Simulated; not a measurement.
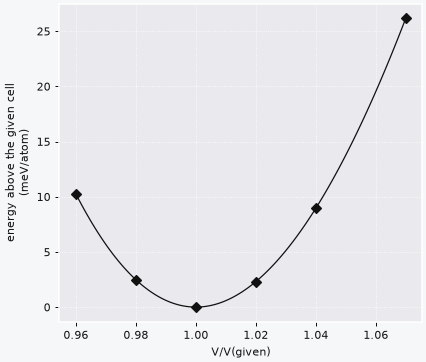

Plotted: energy above the given cell against V/V(given) for LaAs, space group Fm-3m (No. 225) (cell built by us, not taken from a database).

Cell as given: a = 4.379 Å, b = 4.379 Å, c = 4.379 Å, α = 60.00°, β = 60.00°, γ = 60.00°; 2 atoms.

How it was computed, with an electronic-structure code: plane-wave density functional theory, PAW datasets, Gaussian smearing 0.05 eV: equation of state, the given cell scaled in volume with shape and atoms relaxed at each volume (as far as symmetry leaves them free); third-order Birch-Murnaghan fit. Level: PBE, spin-orbit.

```json
{"setting": "PAW set", "value": "soft_2"}
{"setting": "wave cutoff", "value": "420 eV"}
{"setting": "k mesh", "value": "10×10×10"}
{"setting": "symmetry use", "value": "detected"}
```

V(given) is 29.69 Å³/atom.

This calculation gives: equilibrium volume 29.69 Å³/atom and bulk modulus 64.6 GPa.

Now As is replaced by Sb on all its sites, which gives LaSb in the same structure. What happens?

The equilibrium volume rises from 29.69 to 35.07 Å³/atom (+18 %) and the bulk modulus falls from 64.6 to 52.3 GPa (−19 %).

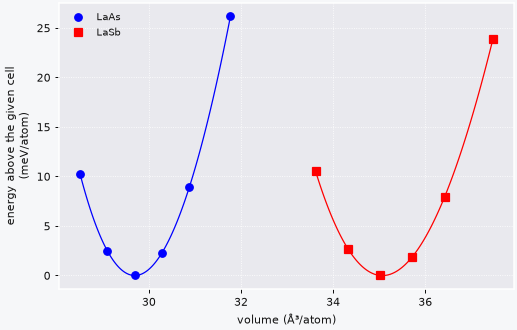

The two results together.

V0 and the bulk modulus come from third-order Birch–Murnaghan fits.

Run times: 12 of the runs behind this (inputs of 2 atoms) needed 7.6 to 43 s of wall time each (median 9.9 s), on 4 threads of AMD EPYC (Zen 3) or Intel Xeon at 2.7 GHz. Launch command: `dft run input.yaml --threads 4 --pin off --max-ram 8192MiB --backend cpu --events-out ev --progress --plain --runs-dir out`. The hosts were shared, and the program was a development build.
